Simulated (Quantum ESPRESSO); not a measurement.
## Run report: TiSe, projected density-of-states run (part 1 of 2)

System: TiSe (4 atoms in the cell).
Method: Kohn-Sham DFT of a periodic cell, PBE, DFT+U, GBRV 1.5 PBE, spin-polarised (Quantum ESPRESSO 7.5).

The structure was built on a prototype by a generator; it need not be a known phase. The run did not end well.

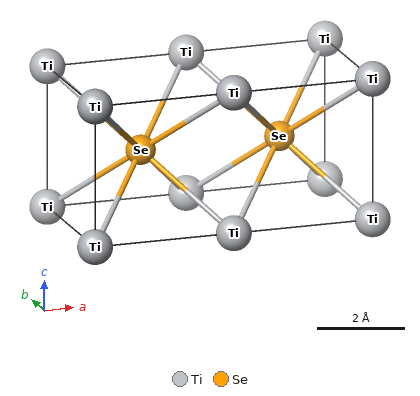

Figure 1. The structure as given in the input (ball-and-stick view of the cell of the calculation, seen at an oblique angle).

## What the run reported

```json
{"quantity": "outcome", "value": "not converged"}
{"quantity": "space group (tolerance 0.01 Å)", "value": "Pm-3m (221)"}
{"quantity": "hardware", "value": "1 thread of Arm Neoverse V2, 24 GiB of memory available, shared host"}
{"quantity": "wall time", "value": "8.3 min"}
{"quantity": "peak memory", "value": "0.29 GiB"}
```

Settings noted for this run: smearing set to fermi-dirac (from gaussian); width set to 0.2 (from 0.05); startingwfc set to random; diagonalization set to rmm-paro. The run did not converge. Its last values aren't those of a finished run. Notes on the run: negative rho. Points of doubt noted for this run: coarse mesh.

## The input
```
&CONTROL
  calculation = 'scf'
  prefix = 'pwscf'
  outdir = './tmp'
  pseudo_dir = './pseudo'
  tprnfor = .true.
  disk_io = 'low'
/
&SYSTEM
  ibrav = 0
  nat = 4
  ntyp = 4
  ecutwfc = 45
  ecutrho = 360
  nbnd = 29
  occupations = 'smearing'
  smearing = 'fd'
  degauss = 0.01469973
  nspin = 2
  starting_magnetization(1) = 24
  starting_magnetization(2) = 0
  starting_magnetization(3) = -24
  starting_magnetization(4) = -0
  nosym = .true.
  constrained_magnetization = 'atomic'
  lambda = 0.2
/
&ELECTRONS
  conv_thr = 1.6d-07
  electron_maxstep = 120
  mixing_beta = 0.3
  mixing_ndim = 12
  startingwfc = 'random'
  diagonalization = 'rmm-paro'
  startingpot = 'file'
  mixing_fixed_ns = 8
/
ATOMIC_SPECIES
Ti1   47.8670 ti_pbe_v1.4.uspp.F.UPF
Se1   78.9710 se_pbe_v1.uspp.F.UPF
Ti2   47.8670 ti_pbe_v1.4.uspp.F.UPF
Se2   78.9710 se_pbe_v1.uspp.F.UPF
CELL_PARAMETERS angstrom
   6.8068016200    0.0000000000    0.0000000000
   0.0000000000    3.4034008100    0.0000000000
   0.0000000000    0.0000000000    3.4034008100
ATOMIC_POSITIONS crystal
Ti1    0.0000000000    0.0000000000    0.0000000000
Se1    0.2500000000    0.5000000000    0.5000000000
Ti2    0.5000000000    0.0000000000    0.0000000000
Se2    0.7500000000    0.5000000000    0.5000000000
K_POINTS automatic
2 3 3 0 0 0
HUBBARD {ortho-atomic}
U Ti1-3d 5.0
U Ti2-3d 5.0
```

## File start.in
```
&CONTROL
  calculation = 'scf'
  prefix = 'pwscf'
  outdir = './tmp'
  pseudo_dir = './pseudo'
  disk_io = 'nowf'
/
&SYSTEM
  ibrav = 0
  nat = 4
  ntyp = 4
  ecutwfc = 45
  ecutrho = 360
  nbnd = 29
  occupations = 'smearing'
  smearing = 'fd'
  degauss = 0.01469973
  nspin = 2
  starting_magnetization(1) = 0.1667
  starting_magnetization(2) = 0
  starting_magnetization(3) = -0.1667
  starting_magnetization(4) = -0
  nosym = .true.
/
&ELECTRONS
  conv_thr = 1.6d-07
  electron_maxstep = 1
  mixing_beta = 0.3
  mixing_ndim = 12
  startingwfc = 'random'
  diagonalization = 'rmm-paro'
  scf_must_converge = .false.
/
ATOMIC_SPECIES
Ti1   47.8670 ti_pbe_v1.4.uspp.F.UPF
Se1   78.9710 se_pbe_v1.uspp.F.UPF
Ti2   47.8670 ti_pbe_v1.4.uspp.F.UPF
Se2   78.9710 se_pbe_v1.uspp.F.UPF
CELL_PARAMETERS angstrom
   6.8068016200    0.0000000000    0.0000000000
   0.0000000000    3.4034008100    0.0000000000
   0.0000000000    0.0000000000    3.4034008100
ATOMIC_POSITIONS crystal
Ti1    0.0000000000    0.0000000000    0.0000000000
Se1    0.2500000000    0.5000000000    0.5000000000
Ti2    0.5000000000    0.0000000000    0.0000000000
Se2    0.7500000000    0.5000000000    0.5000000000
K_POINTS automatic
2 3 3 0 0 0
HUBBARD {ortho-atomic}
U Ti1-3d 5.0
U Ti2-3d 5.0
```

Launched with:
```bash
OMP_NUM_THREADS=1 pw.x -in start.in > start.out
cp occup.txt tmp/pwscf.save/occup.txt
OMP_NUM_THREADS=1 pw.x -in pw.in > pw.out
```

## Output
```
This program is part of the open-source Quantum ESPRESSO suite
     for quantum simulation of materials; please cite
         "P. Giannozzi et al., J. Phys.:Condens. Matter 21 395502 (2009);
         "P. Giannozzi et al., J. Phys.:Condens. Matter 29 465901 (2017);
         "P. Giannozzi et al., J. Chem. Phys. 152 154105 (2020);
          URL
     in publications or presentations arising from this work. More details at

     G-vector sticks info
     --------------------
     sticks:   dense  smooth     PW     G-vecs:    dense   smooth      PW
     Sum        2375    1181    343                61429    21679    3429

     Using Slab Decomposition

     bravais-lattice index     =            0
     lattice parameter (alat)  =      12.8630  a.u.
     unit-cell volume          =     532.0665 (a.u.)^3
     number of atoms/cell      =            4
     number of atomic types    =            4
     number of electrons       =        36.00
     number of Kohn-Sham states=           29
     kinetic-energy cutoff     =      45.0000  Ry
     charge density cutoff     =     360.0000  Ry
     scf convergence threshold =      1.6E-07
     mixing beta               =       0.3000
     number of iterations used =           12  plain     mixing
     Exchange-correlation= SLA  PW   PBE  PBE
                           (   1   4   3   4   0   0   0)
     Hubbard projectors: ortho-atomic
     Hubbard parameters of DFT+U (Dudarev formulation) in eV:
     U(Ti1-3d) =  5.0000
     U(Ti2-3d) =  5.0000

     Internal variables: lda_plus_u =T, lda_plus_u_kind = 0

     Internal variables: orbital_resolved =F, hub_pot_fix =F, apply_U = F

     celldm(1)=  12.862991  celldm(2)=   0.000000  celldm(3)=   0.000000
     celldm(4)=   0.000000  celldm(5)=   0.000000  celldm(6)=   0.000000

     crystal axes: (cart. coord. in units of alat)
               a(1) = (   1.000000   0.000000   0.000000 )
               a(2) = (   0.000000   0.500000   0.000000 )
               a(3) = (   0.000000   0.000000   0.500000 )

     reciprocal axes: (cart. coord. in units 2 pi/alat)
               b(1) = (  1.000000  0.000000  0.000000 )
               b(2) = (  0.000000  2.000000  0.000000 )
               b(3) = (  0.000000  0.000000  2.000000 )

     PseudoPot. # 1 for Ti read from file:
     ti_pbe_v1.4.uspp.F.UPF
     Pseudo is Ultrasoft + core correction, Zval = 12.0
     Generated by new atomic code, or converted to UPF format
     Using radial grid of  851 points,  6 beta functions with:
                l(1) =   0
                l(2) =   0
                l(3) =   1
                l(4) =   1
                l(5) =   2
                l(6) =   2
     Q(r) pseudized with  6 coefficients,  rinner =    1.000   1.000   1.000
                                                       1.000   1.000

     PseudoPot. # 2 for Se read from file:
     se_pbe_v1.uspp.F.UPF
     Pseudo is Ultrasoft + core correction, Zval =  6.0
     Generated by new atomic code, or converted to UPF format
     Using radial grid of  877 points,  6 beta functions with:
                l(1) =   0
                l(2) =   0
                l(3) =   1
                l(4) =   1
                l(5) =   2
                l(6) =   2
     Q(r) pseudized with  8 coefficients,  rinner =    1.300   1.300   1.300
                                                       1.300   1.300

     PseudoPot. # 3 for Ti read from file:
     ti_pbe_v1.4.uspp.F.UPF
     Pseudo is Ultrasoft + core correction, Zval = 12.0
     Generated by new atomic code, or converted to UPF format
     Using radial grid of  851 points,  6 beta functions with:
                l(1) =   0
                l(2) =   0
                l(3) =   1
                l(4) =   1
                l(5) =   2
                l(6) =   2
     Q(r) pseudized with  6 coefficients,  rinner =    1.000   1.000   1.000
                                                       1.000   1.000

     PseudoPot. # 4 for Se read from file:
     se_pbe_v1.uspp.F.UPF
     Pseudo is Ultrasoft + core correction, Zval =  6.0
     Generated by new atomic code, or converted to UPF format
     Using radial grid of  877 points,  6 beta functions with:
                l(1) =   0
                l(2) =   0
                l(3) =   1
                l(4) =   1
                l(5) =   2
                l(6) =   2
     Q(r) pseudized with  8 coefficients,  rinner =    1.300   1.300   1.300
                                                       1.300   1.300

     atomic species   valence    mass     pseudopotential
     Ti1              12.00    47.86700     Ti( 1.00)
     Se1               6.00    78.97100     Se( 1.00)
     Ti2              12.00    47.86700     Ti( 1.00)
     Se2               6.00    78.97100     Se( 1.00)

     Starting magnetic structure
     atomic species   magnetization
     Ti1             2.000
     Se1             0.000
     Ti2            -2.000
     Se2            -0.000

     No symmetry found

   Cartesian axes

     site n.     atom                  positions (alat units)
         1        Ti1    tau(   1) = (   0.0000000   0.0000000   0.0000000  )
         2        Se1    tau(   2) = (   0.2500000   0.2500000   0.2500000  )
         3        Ti2    tau(   3) = (   0.5000000   0.0000000   0.0000000  )
         4        Se2    tau(   4) = (   0.7500000   0.2500000   0.2500000  )

     number of k points=    10  Fermi-Dirac smearing, width (Ry)=  0.0147
                       cart. coord. in units 2pi/alat
        k(    1) = (   0.0000000   0.0000000   0.0000000), wk =   0.0555556
        k(    2) = (   0.0000000   0.0000000   0.6666667), wk =   0.1111111
        k(    3) = (   0.0000000   0.6666667   0.0000000), wk =   0.1111111
        k(    4) = (   0.0000000   0.6666667   0.6666667), wk =   0.1111111
        k(    5) = (   0.0000000   0.6666667  -0.6666667), wk =   0.1111111
        k(    6) = (  -0.5000000   0.0000000   0.0000000), wk =   0.0555556
        k(    7) = (  -0.5000000   0.0000000   0.6666667), wk =   0.1111111
        k(    8) = (  -0.5000000   0.6666667   0.0000000), wk =   0.1111111
        k(    9) = (  -0.5000000   0.6666667   0.6666667), wk =   0.1111111
        k(   10) = (  -0.5000000   0.6666667  -0.6666667), wk =   0.1111111

     Dense  grid:    61429 G-vectors     FFT dimensions: (  80,  40,  40)

     Smooth grid:    21679 G-vectors     FFT dimensions: (  60,  27,  27)

     Check: negative core charge=   -0.000007
     Generating pointlists ...
     new r_m :   0.1786 (alat units)  2.2976 (a.u.) for type    1
     new r_m :   0.1786 (alat units)  2.2976 (a.u.) for type    2
     new r_m :   0.1786 (alat units)  2.2976 (a.u.) for type    3
     new r_m :   0.1786 (alat units)  2.2976 (a.u.) for type    4

     The initial density is read from file :
     ./tmp/pwscf.save/charge-density

     negative rho (up, down):  1.984E-03 1.978E-03
     constraint energy (Ry) =      0.62221813
     Number of Hubbard iterations with fixed ns =  8

     STARTING HUBBARD OCCUPATIONS:

     =================== HUBBARD OCCUPATIONS ===================
     ------------------------ ATOM    1 ------------------------
     Tr[ns(  1)] (up, down, total) =   1.00000  1.00000  2.00000
     Atomic magnetic moment for atom   1 =   0.00000
     SPIN  1
     eigenvalues:
      -0.000 -0.000  0.000  0.000  1.000
     eigenvectors (columns):
      -0.116 -0.471  0.494  0.431  0.580
      -0.060 -0.290 -0.157  0.698 -0.632
       0.743 -0.381  0.383 -0.268 -0.288
       0.525  0.658  0.113  0.499  0.172
       0.393 -0.342 -0.756  0.075  0.389
     occupation matrix ns (before diag.):
       0.336 -0.366 -0.167  0.100  0.226
      -0.366  0.400  0.182 -0.109 -0.246
      -0.167  0.182  0.083 -0.050 -0.112
       0.100 -0.109 -0.050  0.029  0.067
       0.226 -0.246 -0.112  0.067  0.152
     SPIN  2
     eigenvalues:
      -0.000 -0.000  0.000  0.000  1.000
     eigenvectors (columns):
       0.608 -0.167  0.247  0.653 -0.338
      -0.057  0.009  0.604  0.222  0.763
      -0.780 -0.291  0.139  0.447 -0.294
      -0.127  0.885 -0.178  0.411  0.000
       0.041 -0.322 -0.724  0.393  0.465
     occupation matrix ns (before diag.):
       0.114 -0.258  0.100 -0.000 -0.157
      -0.258  0.583 -0.225  0.000  0.355
       0.100 -0.225  0.087 -0.000 -0.137
      -0.000  0.000 -0.000  0.000  0.000
      -0.157  0.355 -0.137  0.000  0.216
     ------------------------ ATOM    3 ------------------------
     Tr[ns(  3)] (up, down, total) =   0.00000  2.00000  2.00000
     Atomic magnetic moment for atom   3 =  -2.00000
     SPIN  1
     eigenvalues:
       0.000  0.000  0.000  0.000  0.000
     eigenvectors (columns):
       1.000  0.000  0.000  0.000  0.000
       0.000  1.000  0.000  0.000  0.000
       0.000  0.000  1.000  0.000  0.000
       0.000  0.000  0.000  1.000  0.000
       0.000  0.000  0.000  0.000  1.000
     occupation matrix ns (before diag.):
       0.000  0.000  0.000  0.000  0.000
       0.000  0.000  0.000  0.000  0.000
       0.000  0.000  0.000  0.000  0.000
       0.000  0.000  0.000  0.000  0.000
       0.000  0.000  0.000  0.000  0.000
     SPIN  2
     eigenvalues:
      -0.000  0.000  0.000  1.000  1.000
     eigenvectors (columns):
       0.334 -0.098 -0.022  0.935  0.059
      -0.350 -0.354  0.500  0.144 -0.694
       0.226 -0.868  0.124 -0.193  0.378
      -0.740 -0.259 -0.564  0.215  0.144
      -0.408  0.212  0.645  0.146  0.593
     occupation matrix ns (before diag.):
       0.878  0.093 -0.158  0.209  0.172
       0.093  0.502 -0.290 -0.069 -0.390
      -0.158 -0.290  0.180  0.013  0.196
       0.209 -0.069  0.013  0.067  0.117
       0.172 -0.390  0.196  0.117  0.373

     Number of occupied Hubbard levels =    4.0000

     Atomic wfc used for Hubbard projectors are orthogonalized

     Starting wfcs are random

     Self-consistent Calculation

     iteration #  1     ecut=    45.00 Ry     beta= 0.30
     ParO style diagonalization
     ethr =  1.00E-05,  avg # of iterations = 20.5
```
